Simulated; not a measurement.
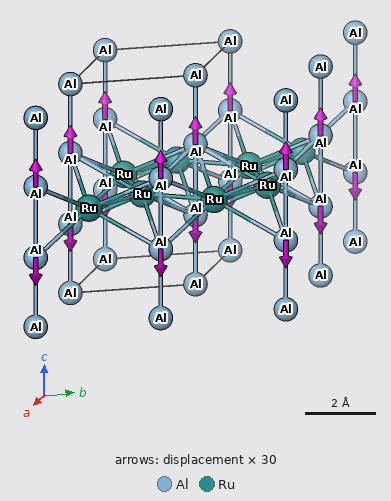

A relaxation of a crystal of Al₃Ru₂ (a generated structure, set up in P6/mmm) (coarse preliminary run). The starting structure is drawn; purple arrows show the displacements (the part carried along by the change of the cell is left out), 30 times their true length.

Style: ball-and-stick. Shown: the cell of the calculation, repeated 2 × 2 × 1 with one cell outlined, slightly off an axis.

Computed with DFT PBE, scalar-relativistic, plane waves, PAW.

The input:
```yaml
crystal:
  lattice:
    - [3.71817729, 0.0, 0.0]
    - [-1.85908865, 3.22003599, 0.0]
    - [0.0, 0.0, 6.25074813]
  atoms:
    - { symbol: Al, position: [0.0, 0.0, 0.66941883] }
    - { symbol: Al, position: [0.0, 0.0, 0.33058117] }
    - { symbol: Al, position: [0.0, 0.0, 0.0] }
    - { symbol: Ru, position: [0.33333333, 0.66666667, 0.5] }
    - { symbol: Ru, position: [0.66666667, 0.33333333, 0.5] }
basis:
  ecutwfc: 420
kpoints:
  mp_grid: { grid: [6, 6, 4] }
hamiltonian:
  xc: pbe
scf:
  occupations: { method: gaussian, width: 0.1 }
  lower_state_search: "off"
output:
  forces: true
  stress: true
  eigenvalues: true
relax:
  adjacent_minimum: "off"
  f_tol: 0.04
  max_steps: 70
  cell: { stress_tol: 0.4 }
```

Launched with:
```bash
dft run input.yaml --threads 1 --pin off --max-ram 2560MiB --backend cpu --events-out ev --progress --plain --runs-dir out
```

Question: What happened in the run?

Answer: The energy falls by 9.491 eV per cell of the calculation in 8 accepted moves (10 points after the start). Largest force component: 3.2 eV/Å at the start, 0.037 eV/Å at the end. Pressure: 100.14 GPa at the start and −0.15 GPa at the end. The SCF was repeated twice at an unchanged geometry on a basis and grid sized afresh for the cell, which shifted the energy by 0.275 eV per cell of the calculation at most. The largest moves relative to the cell, 0.029 Å, are those of Al1 and Al2. Al2 goes along −c. Ru stays in place. Cell: a = b 3.718 → 4.143 Å (+11.4 %), c 6.251 → 7.966 Å (+27.4 %). Volume +58.2 %. Near-neighbour distances that change, for instance: Al1–Al2 2.118 → 2.756 Å, Al1–Al3 2.066 → 2.605 Å, Al1–Ru4 2.394 → 2.761 Å, Ru4–Ru5 2.147 → 2.392 Å. The space group stays P6/mmm (No. 191).

Timing: the PBE cell relaxation behind this (5 atoms in its input) took 70 s on one thread of Intel Xeon at 2.5 GHz (Skylake/Cascade Lake), with a peak memory of 0.41 GiB. The host was shared, and the program was a development build.
